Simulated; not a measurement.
```yaml
crystal:
  lattice:
    - [5.88593, 0.00000, 0.00000]
    - [0.00000, 0.00000, -5.88593]
    - [0.00000, 5.88593, 0.00000]
  atoms:
    - { symbol: Sn, position: [0.50000, 0.50000, 0.00000] }
    - { symbol: Sn, position: [0.00000, 0.50000, 0.50000] }
    - { symbol: Sn, position: [0.00000, 0.00000, 0.00000] }
    - { symbol: Sn, position: [0.50000, 0.00000, 0.50000] }
    - { symbol: Ge, position: [0.25000, 0.75000, 0.25000] }
    - { symbol: Ge, position: [0.75000, 0.75000, 0.75000] }
    - { symbol: Ge, position: [0.75000, 0.25000, 0.25000] }
    - { symbol: Ge, position: [0.25000, 0.25000, 0.75000] }
```

Space group F-43m; started from the zincblende prototype, which need not be the ambient phase; changed on purpose from its base cell (hydrostatic strain -4.0%); computed pressure about 9 GPa in this cell.

The calculation used an electronic-structure code, DFT, r2SCAN, plane waves, PAW.

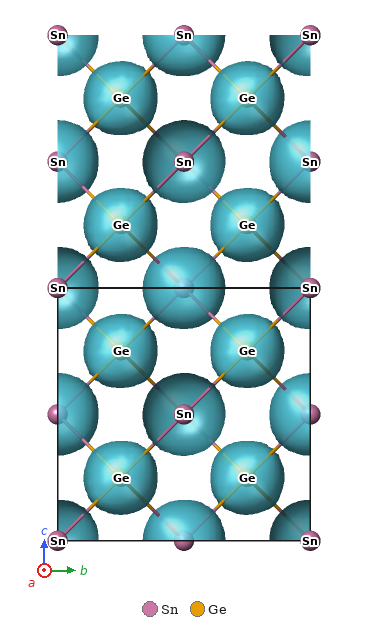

SnGe. Isosurface of the valence electron density at 0.6 e/Å³ (cyan), seen along the a axis. Sticks mark near contacts.

Q: How is the density connected at this value?

A: At this value the density breaks into separate islands; it holds about 75 % of the electrons treated as valence (semicore included). It bridges none of the near contacts. It is pinched off along the sampled Sn–Ge (2.55 Å) contacts. On the grid the lowest density along these lines, outside the cores, is 0.49 e/Å³ (Sn–Ge, 2.55 Å).

Q: Does the calculation make it a metal, or give it a gap?

A: It is gapped, with a Kohn–Sham gap of 0.54 eV on the k-point mesh, an upper bound to the gap of this method.

The r2SCAN single point behind this (2 atoms in its input) needed 4.6 s on 2 threads (processor not recorded). The command was `dft run input.yaml --threads 2 --pin off --max-ram 2211MiB --backend cpu --events-out ev --progress --plain --runs-dir out`. The program was a development build.
